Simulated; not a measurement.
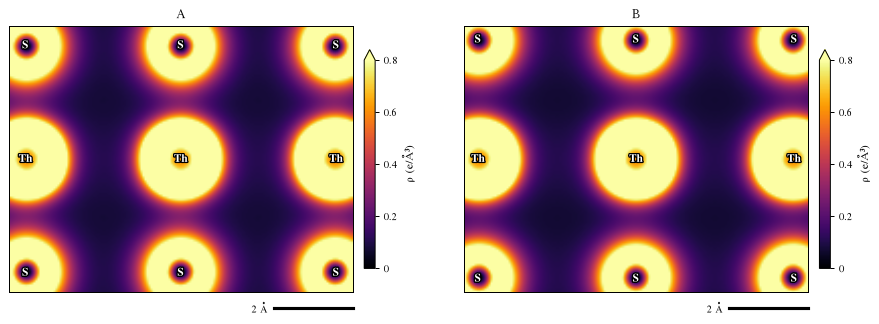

ThS. The valence pseudo-density of two cells that differ in size and shape, on the (11̄0) plane of each (indices in the axes of the calculation cell), at one length scale and on one colour scale; one has 23.0 and the other 24.2 Å³ an atom.

Theory: DFT PBEsol, scalar-relativistic, plane waves, PAW.

In a PAW calculation such maps are meaningful between the atoms, not at the nuclei.

The larger cell:

```
Th S
1.0
     0.00000    2.82713    3.02502
     2.82713    0.00000    3.02502
     2.82713    2.82713    0.00000
Th S
1 1
Cartesian
  2.8271 2.8271 3.0250
  0.0000 0.0000 0.0000
```

The smaller cell: a = 4.034 Å, b = 4.034 Å, c = 3.928 Å, α = 60.86°, β = 60.86°, γ = 60.57°.

Q: Which is the denser cell? Describe the effect of the change.

A: Panel A is the smaller cell, by 5 % in volume. From the larger cell to the smaller, one Th–S contact goes from 3.03 to 2.88 Å, and the density at its midpoint from 0.22 to 0.29 e/Å³; the pressure goes from −6 to −2.1 GPa.

Of two timed runs behind this (PBEsol single point; inputs of 2 atoms), the shorter took 5.5 s of wall time and the longer 9.5 s, on 2 threads of Arm Neoverse V2. The hosts were shared, so the times are rough. The program was a development build.
